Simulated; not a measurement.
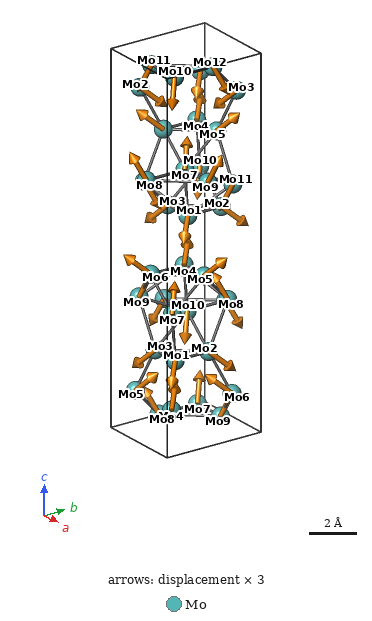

A relaxation of solid Mo (built on the alpha-boron_166 type) (coarse preliminary run). The starting structure is drawn; orange arrows show the displacements (the part carried along by the change of the cell is left out), 3 times their true length.

The picture is a ball-and-stick view of the conventional cell (3 times the calculation's cell), seen slightly off an axis. Lengths and directions refer to the drawn axes.

Case: alpha-boron type (R-3m, No. 166).

Method: DFT PBEsol, scalar-relativistic, plane waves, PAW. Settings: plane-wave cutoff 420 eV; k-point mesh 3 × 3 × 3; occupations gaussian; smearing width 0.1 eV; no spin polarisation; cell and atoms relaxed; force threshold 0.04 eV/Å; at most 70 steps.

Q: What happened in the run?

A: The energy falls by 1463 meV per atom in 25 accepted moves (32 points after the start). Largest force component: 6.2 eV/Å at the start, 0.028 eV/Å at the end. The pressure goes from 62.33 to 0.38 GPa. The line search rejected the trial steps at points 8, 13, 24, 25 of the run, counted from 0. At 3 points the geometry stayed and the basis and grid were re-selected for the new cell (energy shift of 36.8 meV per atom at most each time). The largest moves relative to the cell, 0.53 Å, are those of Mo1, Mo2, Mo3, Mo4, Mo5 and Mo6. Mo4 goes roughly along [−3 3 1]. The drawn cell changes as follows: a = b 6.502 → 5.234 Å (−19.5 %), c 16.632 → 27.385 Å (+64.7 %); the volume changes by +6.7 %. Near-neighbour distances that change, for instance: Mo1–Mo7 2.380 → 4.408 Å, Mo1–Mo2 4.183 → 2.631 Å, Mo10–Mo11 3.840 → 2.638 Å, Mo7–Mo11 2.360 → 2.690 Å. New near contacts form: Mo10–Mo11 (3.84 → 2.64 Å), Mo10–Mo12 (3.84 → 2.64 Å), Mo11–Mo12 (3.84 → 2.64 Å), Mo1–Mo2 (4.18 → 2.63 Å). Near contacts open: Mo1–Mo7 (2.38 → 4.41 Å), Mo2–Mo8 (2.38 → 4.41 Å), Mo3–Mo9 (2.38 → 4.41 Å), Mo4–Mo10 (2.38 → 4.41 Å). Among the angles between lasting bonds that change: Mo4–Mo8–Mo10 60.1° → 110.9°, Mo10–Mo8–Mo11 108.9° → 58.7°, Mo11–Mo1–Mo12 107.0° → 59.4°. The space group stays R-3m (No. 166). The run took of the order of 5 core-minutes on a shared host.
